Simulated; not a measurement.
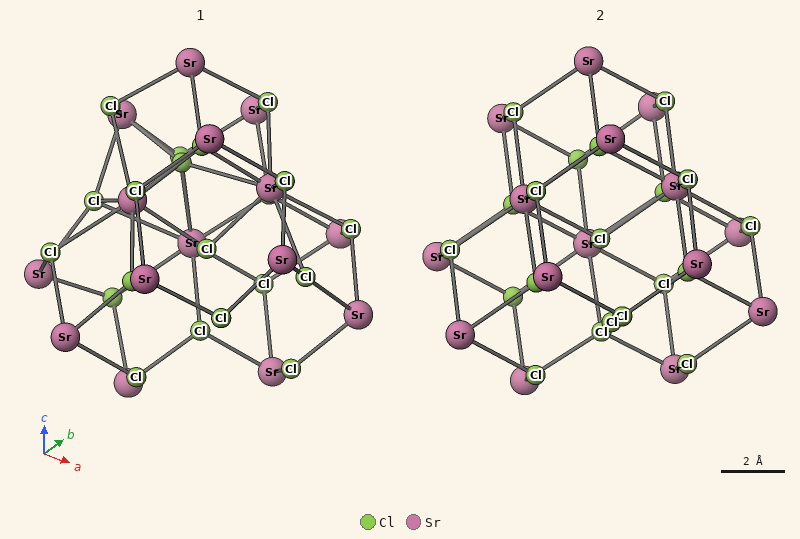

Two geometries of a defect cell of composition Cl64Sr32, drawn at one scale. One is the start of a relaxation, the other its converged end. Style: ball-and-stick. Shown: the atoms within 5.8 Å of the atom that moves most (axes of the cell of the calculation (origin shifted)), from a free direction.

Level of theory: DFT, PBEsol, PAW, plane waves. Set-up: plane-wave cutoff 420 eV; k-point mesh 1 × 1 × 1; mesh shifted by (0.25, 0.25, 0.25); no spin polarisation; atoms relaxed in a fixed cell; force threshold 0.03 eV/Å; at most 80 steps.

Which of the two is the end point?

Answer. Structure 1 is the relaxed one. Over 23 geometry steps the energy falls by 11.843 eV per cell of the calculation. Largest force component: 2.5 eV/Å at the start, 0.0056 eV/Å at the end. A Cl atom moves most: 2.75 Å roughly along [−1 1 1]. Largest moves by element: Cl 2.75 Å, Sr 0.71 Å. The lattice vectors keep their values. Among the contacts that change: Cl–Sr 5.742 → 2.866 Å, Cl–Sr 4.846 → 2.848 Å, Cl–Sr 4.892 → 2.991 Å, Cl–Sr 4.827 → 2.988 Å. New near contacts form: Cl–Sr (4.83 → 2.99 Å), Cl–Sr (4.85 → 2.85 Å), Cl–Sr (4.89 → 2.99 Å), Cl–Sr (5.74 → 2.87 Å). Among the angles between lasting bonds that change: Sr–Cl–Sr 110.1° → 87.9°, Sr–Cl–Sr 109.2° → 87.8°, Sr–Cl–Sr 108.5° → 96.5°.

Cost: the PBEsol relaxation behind this (96 atoms in its input) took 62 s (wall time) on one NVIDIA GB300 GPU, with 8 threads of Arm Neoverse V2. Command: `dft run in.yaml --threads 8 --pin off --max-ram 118750MiB --runs-dir r --events-out ev --progress --plain --backend cuda --devices 0,`. The host was shared with other jobs. The program was a development build.
